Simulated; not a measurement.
## Run report: LuP, density-of-states calculation

System: LuP (F-43m, 2 atoms in the cell).
Method: DFT PBE, spin-orbit coupling, plane waves, PAW.

The structure was built on a prototype by a generator; it need not be a known phase.

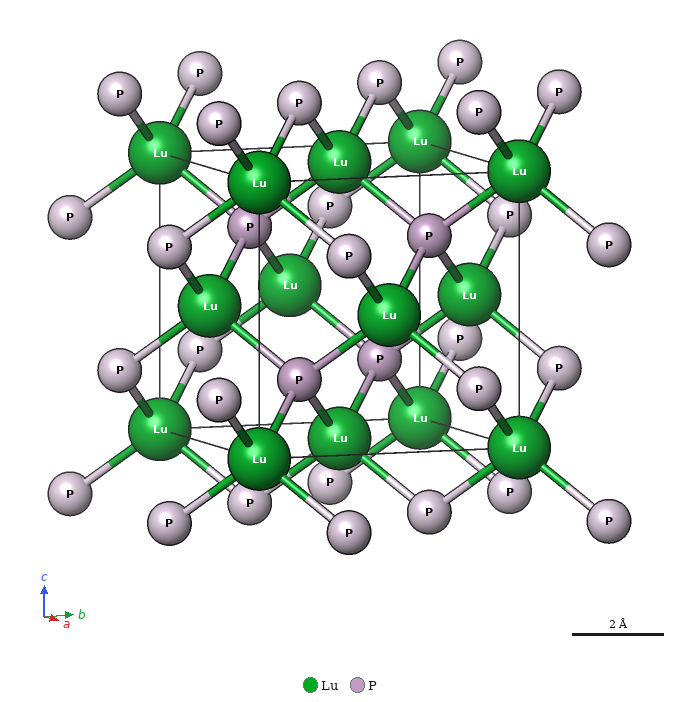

The input geometry (ball-and-stick view of the cell 4 times as large as that of the calculation, set on its symmetry axes, seen slightly off an axis; neighbours outside the cell are drawn fainter). Near neighbours in the crystal (not all of them lie inside the picture): Lu has 4 P at 2.67 Å; P has 4 Lu at 2.67 Å.

Input file
```yaml
crystal:
  lattice:
    - [0.0, 3.0803980301, 3.0803980301]
    - [3.0803980301, 0.0, 3.0803980301]
    - [3.0803980301, 3.0803980301, 0.0]
  atoms:
    - { symbol: Lu, position: [0.0, 0.0, 0.0] }
    - { symbol: P, position: [0.25, 0.25, 0.25] }
basis:
  ecutwfc: 420
  ecutrho_ratio: 4
kpoints:
  mp_grid: { grid: [10, 10, 10] }
hamiltonian:
  xc: pbe
scf:
  occupations: { method: gaussian, width: 0.05 }
output:
  forces: true
  stress: true
  eigenvalues: true
  populations: true
  hubbard: { sites: [{ species: Lu, l: f }] }
  dos: { projected: true, de: 0.02 }
  write_density: true
  write_potential: true
  elf: true
  volumetric_format: npy
magnetization:
  noncollinear: true
  spin_orbit: true
```

Run as:
```bash
dft run input.yaml --threads 2 --pin off --max-ram 2662MiB --backend cpu --events-out ev --progress --plain --runs-dir out
```

Log
```
Lu: projections on atomic orbitals take those of the free atom [Kr 4d10] 4f14 5s2 5p6 5d1 6s2, of charge +0.00 (hamiltonian.pseudopotentials.projection_atoms); the dataset's partial waves leave at most 6.8e-7 of an orbital's norm unspanned inside its sphere
Engine: dft, aarch64-unknown-linux-gnu
Pseudopotentials: kind: paw_fr
Pseudopotential: Lu, paw_fr, valence charge 25, recommended cutoff 420 eV (normal), Lu.paw#standard-fr
Pseudopotential: P, paw_fr, valence charge 5, recommended cutoff 420 eV (normal), P.paw#standard-fr
Functional definition: PBE
  parameter kappa = 0.804
  parameter beta = 0.06672455060314922
  exchange = pbe_x(kappa = kappa, mu = beta*pi^2/3)
  correlation = pbe_c(beta = beta)
non-collinear run that drives no moment, with spin-orbit: no starting moment large enough to seed its density (crystal.atoms[].spin), no starting occupations that ask for one, no magnetisation constraint and no magnetic field, so the semilocal B_xc is pinned to zero
Crystal: 2 atoms, lattice volume = 58.459 Å³
Basis set: ecut = 420 eV, 1139 PW (Γ), exchange–correlation on 60×60×60 points (8 copies of the dense FFT grid, shifted against one another)
Bands: 38, of which v1, the nominal top of the filled ones, is band 30 counted from 1 (29 counted from 0)
Symmetry: 24 space group operations + 24 with time reversal
Magnetic group: BNS 216.75 (UNI 1577), of the structure as read, at distance tolerance 3.9e-5 Å
k-points: 47 of 1000 (time reversal used)
Projection manifold: j_resolved (fully-relativistic pseudo-atomic orbitals)
Non-local potential: Lu, projectors of the file, l = 0: 3, l = 1: 4, l = 2: 4, l = 3: 6
Non-local potential: P, projectors of the file, l = 0: 2, l = 1: 4, l = 2: 4
PAW form: soft (Blöchl's): semilocal exchange-correlation on the pseudo side does not see the compensation charge
PAW one-centre angular grid: Lu, 590 points (default); XC on 64 Gauss nodes
PAW one-centre angular grid: P, 110 points (default); XC on 64 Gauss nodes
Initial density: superposition of atomic densities (chi_scale 0.1, normalization cell, long waves kept (reshape's long-wave potential 0.00 eV rms))
Initial wavefunctions: pseudopotential atomic-orbital guess
Functional: x = pbe(κ = 0.804, μ = 0.2195149727645171), c = pbe(β = 0.06672455060314922)
SCF iter   1: F=—  HF=-15507.699655 eV  |F-HF|=—  |Δ(HF+E_count)|=         —  Δρ=3.75e-2  dr2=1.46e0  dr2_m=0.00e0 (ungated)  ethr=3.10e-3  |M|=0.00e0 ∫|m|=0.00e0 μB  |m|>n=0.0e0 m-floor=0.0e0 τ_xc=0.0e0  β_m=0.30  ⟨swp⟩=7.9  Hψ=10054  notcnv=0  defer=1
preconditioner: auto → none  [insulator: Δε(μ)=2.309 eV  Ē_g=11.015 eV  σ=0.050 eV  W_gap=1.00  n_scr=14 (ndim 8)  ℏωp=24.8 eV  f_vac=0.002  D(μ)=0.00/eV (n_scr^D=0)  ε∞_Penn≈6.1]
SCF iter   2: F=—  HF=-15507.366291 eV  |F-HF|=—  |Δ(HF+E_count)|=   3.33e-1  Δρ=2.09e-2  dr2=2.85e-1  dr2_m=0.00e0 (ungated)  ethr=3.10e-3  |M|=0.00e0 ∫|m|=0.00e0 μB  |m|>n=0.0e0 m-floor=0.0e0 τ_xc=0.0e0  β_m=0.40  ⟨swp⟩=2.8  Hψ=3088  notcnv=0  defer=106
SCF iter   3: F=—  HF=-15507.329744 eV  |F-HF|=—  |Δ(HF+E_count)|=   3.65e-2  Δρ=8.74e-3  dr2=3.04e-2  dr2_m=0.00e0 (ungated)  ethr=9.50e-4  |M|=0.00e0 ∫|m|=0.00e0 μB  |m|>n=0.0e0 m-floor=0.0e0 τ_xc=0.0e0  β_m=0.53  ⟨swp⟩=3.0  Hψ=3187  notcnv=0  defer=108
SCF iter   4: F=—  HF=-15507.334210 eV  |F-HF|=—  |Δ(HF+E_count)|=   4.47e-3  Δρ=1.76e-3  dr2=1.26e-3  dr2_m=0.00e0 (ungated)  ethr=1.01e-4  |M|=0.00e0 ∫|m|=0.00e0 μB  |m|>n=0.0e0 m-floor=0.0e0 τ_xc=0.0e0  β_m=0.59  ⟨swp⟩=2.4  Hψ=3099  notcnv=0  defer=108
SCF iter   5: F=—  HF=-15507.334832 eV  |F-HF|=—  |Δ(HF+E_count)|=   6.22e-4  Δρ=9.44e-4  dr2=4.73e-4  dr2_m=0.00e0 (ungated)  ethr=4.19e-6  |M|=0.00e0 ∫|m|=0.00e0 μB  |m|>n=0.0e0 m-floor=0.0e0 τ_xc=0.0e0  β_m=0.59  ⟨swp⟩=3.3  Hψ=4541  notcnv=0  defer=108
SCF iter   6: F=—  HF=-15507.334383 eV  |F-HF|=—  |Δ(HF+E_count)|=   4.50e-4  Δρ=1.00e-4  dr2=3.33e-6  dr2_m=0.00e0 (ungated)  ethr=1.58e-6  |M|=0.00e0 ∫|m|=0.00e0 μB  |m|>n=0.0e0 m-floor=0.0e0 τ_xc=0.0e0  β_m=0.77  ⟨swp⟩=3.2  Hψ=3828  notcnv=0  defer=108
SCF iter   7: F=—  HF=-15507.334383 eV  |F-HF|=—  |Δ(HF+E_count)|=   1.68e-8  Δρ=1.72e-5  dr2=8.51e-8  dr2_m=0.00e0 (ungated)  ethr=3.33e-10  |M|=0.00e0 ∫|m|=0.00e0 μB  |m|>n=0.0e0 m-floor=0.0e0 τ_xc=0.0e0  β_m=0.82  ⟨swp⟩=17.8  Hψ=20902  notcnv=0
SCF iter   8: F=-15507.334383 eV  HF=-15507.334383 eV  |F-HF|=2.02e-9  |Δ(HF+E_count)|=   1.42e-7  Δρ=2.43e-6  dr2=2.96e-9  dr2_m=0.00e0 (ungated)  ethr=2.84e-10  |M|=0.00e0 ∫|m|=0.00e0 μB  |m|>n=0.0e0 m-floor=0.0e0 τ_xc=0.0e0  ⟨swp⟩=8.5  Hψ=14635  notcnv=0
SCF 1 converged in 8 iterations: F = -15507.334383 eV  dr2 = 2.96e-9
  greatest PAW one-centre occupation: 0.998 electrons in one spin orbital (limit 2), on the Lu atom at site 0 (counted from 0), in its partial waves of l = 0
SCF converged after 8 iterations
Magnetization: |M| = 0.0000 μB,  M = (+0.0000, +0.0000, +0.0000) μB
Absolute magnetization: 0.0000 μB (∫|m|)
  site 0: m = (+0.0000, +0.0000, +0.0000) μB, |m| = 0.0000 μB  (R = 1.10 Å)
  site 1: m = (+0.0000, +0.0000, +0.0000) μB, |m| = 0.0000 μB  (R = 1.10 Å)
Free energy (F): -15507.334383 eV
Harris-Foulkes:  -15507.334383 eV  (|F-HF|=2.02e-9)
Internal energy: -15507.334383 eV  (E = F + TS)
E sigma→0 (E₀):  -15507.334383 eV
Fermi energy:    7.941261 eV
--- Per-component energies (eV) ---
  E_band       = -128.719878
  E_kinetic    = 488.159117
  E_local      = -8043.366616  (includes V_loc(G=0)·N_el)
  E_nonlocal   = 609.995155
  E_hartree    = 3395.163520
  E_xc         = -279.510825
  E_vxc        = -318.774337  (∫ρ·V_xc dr)
  E_paw        = -7960.710408  (= ΣΔE_a)
  E_vpaw       = 344.938445  (= ΣTr[D̂ρ^β])
  E_aug_tail   = 0.000032  (compensation charges beyond the density's cutoff)
  E_ewald      = -3717.064358
  E_smearing   = -0.000000  (= −TS)
  E_closure    = 0.000000  (closes the sum)
  Σ components = -15507.334383   (vs F -15507.334383, Δ=0.00e0)
--- Forces (eV/Å), atoms counted from 1 ---
  atom   1  Lu     0.00000000    -0.00000000     0.00000000
  atom   2  P     -0.00000000     0.00000000    -0.00000000
  max |Σ_I F_I| component: 3.99e-16 eV/Å
--- Stress (GPa, compression-positive) ---
       -0.191525       0.000000      -0.000000
       -0.000000      -0.191525       0.000000
       -0.000000       0.000000      -0.191525
  P = ⅓ Tr σ = -0.1915 GPa (-1.915 kbar)
--- Band table (eV; the first three rows and the last of 47) ---
  k-point 0: bands = ["-47.9111", "-47.9111", "-23.6155", "-23.6155", "-16.7642", "-16.7642", "-16.7642", "-16.7642", "-1.8603", "-1.8603", "2.4883", "2.4883", "2.4883", "2.4883", "2.5119", "2.5119", "3.9819", "3.9819", "4.0141", "4.0141", "4.0141", "4.0141", "4.0273", "4.0273", "6.3443", "6.3443", "6.3485", "6.3485", "6.3485", "6.3485", "10.0905", "10.0905", "10.8941", "10.8941", "10.8941", "10.8941", "14.5309", "14.5309"]
  k-point 1: bands = ["-47.9110", "-47.9110", "-23.6165", "-23.6165", "-16.7696", "-16.7696", "-16.7652", "-16.7652", "-1.7883", "-1.7883", "2.4853", "2.4885", "2.4885", "2.4911", "2.5117", "2.5117", "3.9825", "3.9825", "4.0067", "4.0133", "4.0133", "4.0195", "4.0278", "4.0278", "6.1165", "6.1165", "6.3812", "6.3812", "6.3829", "6.3886", "10.4861", "10.4861", "10.7814", "10.8147", "10.8147", "10.8608", "14.2092", "14.2092"]
  k-point 2: bands = ["-47.9108", "-47.9108", "-23.6192", "-23.6192", "-16.7836", "-16.7836", "-16.7680", "-16.7680", "-1.5937", "-1.5937", "2.4831", "2.4889", "2.4889", "2.4924", "2.5110", "2.5110", "3.9842", "3.9842", "4.0008", "4.0113", "4.0113", "4.0209", "4.0290", "4.0290", "5.6609", "5.6609", "6.4644", "6.4644", "6.4700", "6.4814", "10.6627", "10.6961", "10.6961", "10.7907", "11.3254", "11.3254", "13.3691", "13.3691"]
  k-point 46: bands = ["-47.9099", "-47.9099", "-23.6314", "-23.6282", "-16.8281", "-16.8100", "-16.8003", "-16.7961", "-0.8116", "-0.6842", "2.4707", "2.4816", "2.4937", "2.4961", "2.4978", "2.5084", "3.9318", "3.9880", "3.9944", "4.0121", "4.0134", "4.0158", "4.0197", "4.0329", "5.3092", "5.3238", "5.9785", "5.9919", "6.8334", "7.0886", "8.8699", "8.8978", "10.5504", "10.7606", "11.6824", "11.7281", "12.3861", "12.4226"]
--- Löwdin populations: 2 sites ---
  site symbol       q [e]
     0     Lu     24.3282
     1      P      5.6147
  spilling = 0.001900 (of n_electrons = 30.000000)
--- Occupation matrices: 1 shell (Löwdin-built; ε = 2.00e-2, provisional) ---
  Lu0 f_4F: site group Td (-43m)
  Lu0 f_4F spinor Tr n = 13.9928  λ = 0.998 0.998 1.000 1.000 1.000 1.000 1.000 1.000 1.000 1.000 1.000 1.000 1.000 1.000  [14× z3 0.14 (T1 0.43) G3/2(0.57)]
  Tr n, λ and their labels are of the run-group-symmetrised matrices; stabiliser: 48 of 48 elements of G0×{1,Θ} (closed), max defect 5.5e-15 at τ = 4.2e-3
```

File populations.tsv
```
# site	symbol	l	j	q
# orbitals = lowdin
# n_electrons = 30.000000
# spilling = 0.001900
# projection_atom_Lu: [Kr 4d10] 4f14 5s2 5p6 5d1 6s2
0	Lu	0_5S	0.5	1.988365
0	Lu	0_6S	0.5	0.557722
0	Lu	1_5P	0.5	1.996616
0	Lu	1_5P	1.5	3.988232
0	Lu	2_5D	1.5	0.737424
0	Lu	2_5D	2.5	1.067139
0	Lu	3_4F	2.5	5.997642
0	Lu	3_4F	3.5	7.995109
1	P	0_3S	0.5	1.465889
1	P	1_3P	0.5	1.390914
1	P	1_3P	1.5	2.757942
```

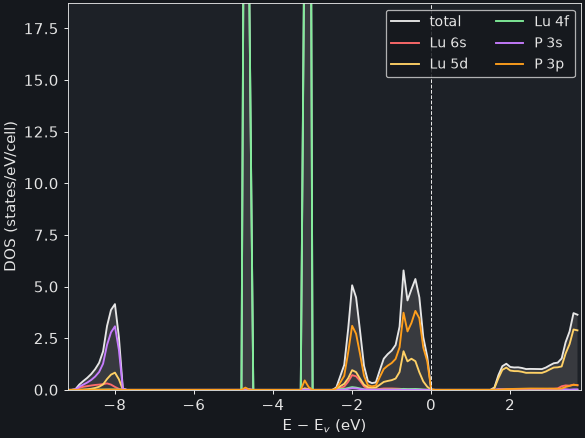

Density of states (projected on Löwdin-orthogonalised atomic shells), with energies from the valence-band top. There is a gap of 1.61 eV on the k-point mesh.

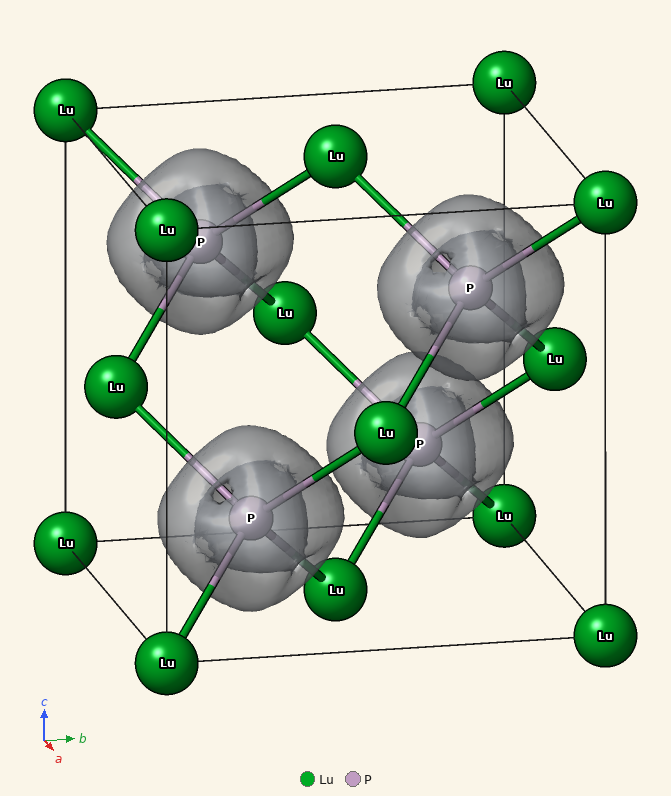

Isosurface of the electron localisation function at 0.8 (grey), seen slightly off an axis. Core shells and regions of very low density are left out. Sticks mark near contacts. The outline is the cell set on symmetry axes. Values along some short contacts: Lu–P (2.67 Å): the ELF is about 0.40 at the midpoint. In a PAW calculation such maps are meaningful between the atoms, not at the nuclei.

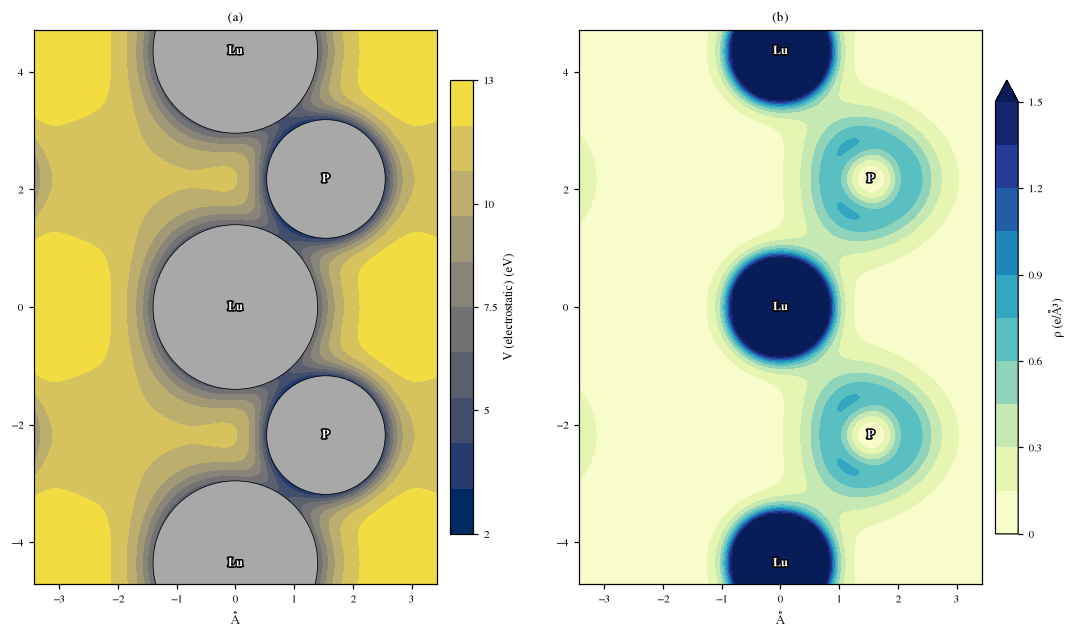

(a) electrostatic potential energy of an electron; (b) valence charge density (pseudo) on the (101) plane of the conventional cell. Grey discs, where drawn, cover atomic cores. Atoms in the plane: Lu and P. Lu–P (2.67 Å): the density is about 0.36 e/Å³ at the midpoint. Away from the nuclei the density in this plane falls to 0.02 e/Å³ at its lowest. Outside the cores the potential energy rises away from the atoms and is highest about 2.6 Å from the nearest atoms; outside the discs it spans about 10 eV, and its zero is arbitrary.

Summary

```csv
quantity,value
outcome,converged
space group (tolerance 0.01 Å),F-43m (216)
electrons treated,30
free energy,−15507.3344 eV
Fermi energy,7.941 eV
gap on the k-point mesh,1.61 eV
net moment of the cell,0.00 μB
integrated absolute moment,0.00 μB
pressure,−0.19 GPa
largest force (length of the vector),under 0.001 eV/Å
hardware,"2 threads of Arm Neoverse V1, 24 GiB of memory available, shared host"
wall time,28 s (CPU time 56 s)
peak memory,0.58 GiB
```
